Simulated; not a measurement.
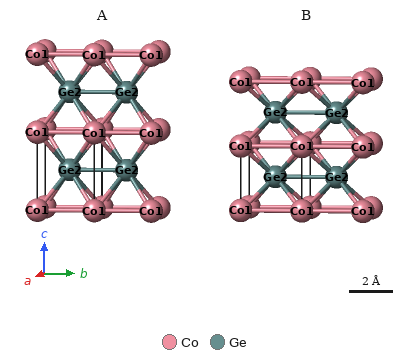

Two geometries of crystalline CoGe (built on the CuAu (L1_0) type), drawn at one scale. One is the start of a relaxation, the other its converged end. A ball-and-stick model of the cell of the calculation, repeated 1 × 2 × 2 with one cell outlined, seen from a free direction.

Level of theory: DFT PBE, scalar-relativistic, plane waves, PAW. Set-up: plane-wave cutoff 420 eV; k-point mesh 16 × 16 × 12; occupations gaussian; smearing width 0.1 eV; no spin polarisation; cell and atoms relaxed; force threshold 0.01 eV/Å; at most 80 steps.

### Which of the two is the end point?

Structure B is the relaxed one. No atom moves by more than 0.005 Å relative to the cell. Cell: a = b 2.676 → 2.871 Å (+7.3 %), c 3.640 → 3.006 Å (−17.4 %). Volume −5.0 %. Near-neighbour distances that change, for instance: Co1–Co1 2.676 → 2.871 Å, Ge2–Ge2 2.676 → 2.871 Å, Co1–Ge2 2.626 → 2.526 Å. The space group stays P4/mmm (No. 123). The energy falls by 0.183 eV per cell of the calculation in 10 accepted moves (12 points after the start). All forces vanish by symmetry, so only the cell relaxes. The pressure goes from −6.73 to 0.02 GPa. The SCF was repeated twice at an unchanged geometry on a basis and grid sized afresh for the cell, which shifted the energy by 2.1 meV per cell of the calculation at most. The run took 36 s on 1 thread of AMD EPYC 9R45 96-Core Processor (Zen 5), on a shared host, peak memory 0.51 GiB.
